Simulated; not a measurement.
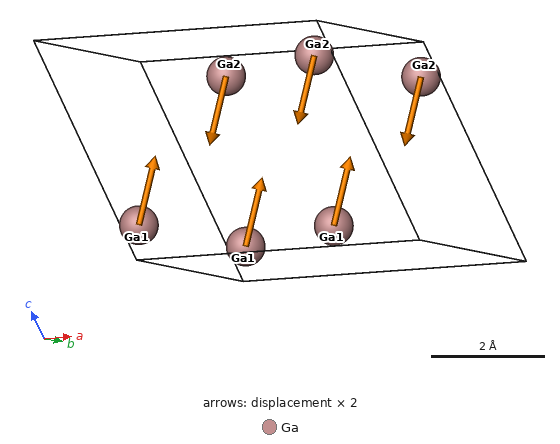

A relaxation of crystalline Ga (built on the O_12 type) (coarse preliminary run). The starting structure is drawn; orange arrows show the displacements (the part carried along by the change of the cell is left out), 2 times their true length.

A ball-and-stick model of the conventional cell (2 times the calculation's cell), seen from a free direction. Lengths and directions refer to the drawn axes.

Case: O type (C2/m, No. 12).

Level of theory: DFT PBE, scalar-relativistic, plane waves, PAW.

Input file:
```yaml
crystal:
  lattice:
    - [2.9358238797, -1.8632130452, 0.0]
    - [2.9358238797, 1.8632130452, 0.0]
    - [-2.1354301556, 0.0, 4.0730847836]
  atoms:
    - { symbol: Ga, position: [0.064, 0.064, 0.153] }
    - { symbol: Ga, position: [0.936, 0.936, 0.847] }
basis:
  ecutwfc: 420
kpoints:
  mp_grid: { grid: [6, 6, 4] }
hamiltonian:
  xc: pbe
scf:
  occupations: { method: gaussian, width: 0.1 }
  lower_state_search: "off"
output:
  forces: true
  stress: true
  eigenvalues: true
relax:
  adjacent_minimum: "off"
  f_tol: 0.04
  max_steps: 70
  cell: { stress_tol: 0.4 }
```

### What happened in the run?

The largest moves relative to the cell, 0.64 Å, are those of Ga1 and Ga2. Ga2 goes along [−2 0 −3]. Cell: a 5.872 → 4.350 Å (−25.9 %), b 3.726 → 4.110 Å (+10.3 %), c 4.599 → 4.887 Å (+6.3 %), β 117.7° → 114.2°. Volume −10.6 %. Some distances before and after: Ga1–Ga2 4.607 → 2.812 Å, Ga1–Ga2 (another image) 1.250 → 2.626 Å, Ga1–Ga2 (another image) 3.603 → 2.886 Å, Ga1–Ga2 (another image) 3.458 → 2.759 Å. New near contacts form: Ga1–Ga2 (3.46 → 2.76 Å), Ga1–Ga2 (3.60 → 2.89 Å), Ga1–Ga2 (4.61 → 2.81 Å). The space group stays C2/m (No. 12). The energy falls by 34.222 eV per cell of the calculation in 23 accepted moves (30 points after the start). The largest force component goes from 130 to 0.01 eV/Å. The pressure goes from 190.24 to −0.20 GPa. The line search rejected the trial steps at points 11, 14, 17, 20, 27 of the run, counted from 0. At 2 points the geometry stayed and the basis and grid were re-selected for the new cell (energy shift of 5.6 meV per cell of the calculation at most each time). The run took of the order of 90 core-seconds on a shared host.
